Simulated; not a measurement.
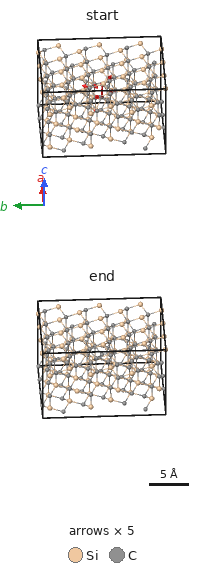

The structure of a defect cell of composition Si96C97 (cell charge +2) before (top) and after (bottom) a relaxation, at one scale. The red arrows give the displacements, 5 times their true length.

The picture is a ball-and-stick view of the cell of the calculation (origin shifted), seen from a free direction.

All numbers below come from DFT, PBEsol, PAW, plane waves. Settings: plane-wave cutoff 420 eV; k-point mesh 1 × 1 × 1; mesh shifted by (0.25, 0.25, 0.25); no spin polarisation; atoms relaxed in a fixed cell; force threshold 0.03 eV/Å; at most 80 steps.

Describe what moved and what it gained.

Answer. The energy falls by 5.121 eV per cell of the calculation in 8 geometry steps. Largest force component: 3.1 eV/Å at the start, 0.012 eV/Å at the end. The atom that moves furthest is a C atom (0.51 Å along +c). By element the largest moves are C 0.51 Å, Si 0.20 Å. The cell stays as it was. Some distances before and after: C–C 2.022 → 1.659 Å, C–C 1.995 → 1.665 Å, Si–Si 3.006 → 3.323 Å, C–Si 2.044 → 2.329 Å. New near contacts form, among them: C–C (2.02 → 1.66 Å). Bond angles that change, for instance: C–Si–C 111.5° → 92.7°, C–Si–C 110.4° → 92.7°, C–Si–C 108.5° → 92.7°.

Limits of the set-up: the cell is charged, on a uniform background, and energies carry no finite-size correction.

Timing: the PBEsol relaxation behind this (193 atoms in its input) took 12 s of wall time on one NVIDIA GB200 GPU, with 8 threads of Arm Neoverse V2. Launch command: `dft run in.yaml --threads 8 --pin off --max-ram 118750MiB --runs-dir r --events-out ev --progress --plain --backend cuda --devices 0, --max-vram 170GiB`. The host was shared, so the time is rough. The program was a development build.
